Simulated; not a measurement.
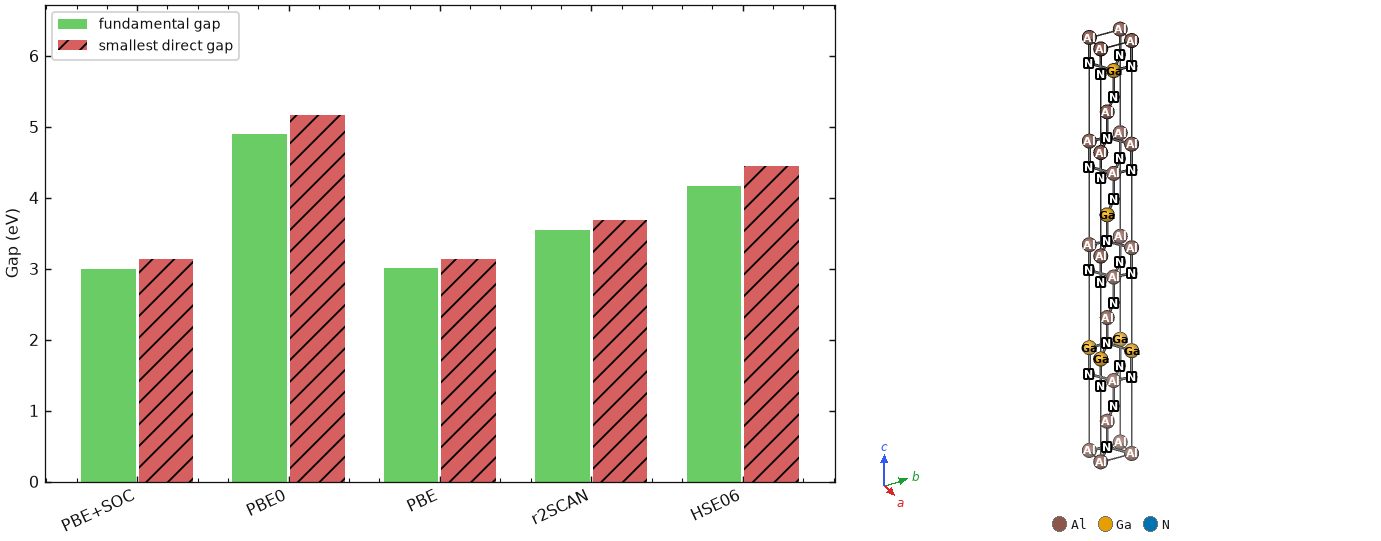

Gaps of Al₃GaN₄, space group R3m, 8 atoms in the cell, at several levels of theory on one cell (plane waves and PAW; edges over the mesh and the special points).

Question: How does the gap depend on the level, and does its kind change?

Answer: In rising order: PBE+SOC 3.00 eV, PBE 3.01 eV, r2SCAN 3.55 eV, HSE06 4.17 eV and PBE0 4.90 eV. It is indirect at every level.

Time and hardware: 5 timed runs behind this (inputs of 8 atoms) needed 7.6 s to 2.8 min of wall time each (median 46 s), on 4 threads of Arm Neoverse V2. The hosts were shared, and the program was a development build.
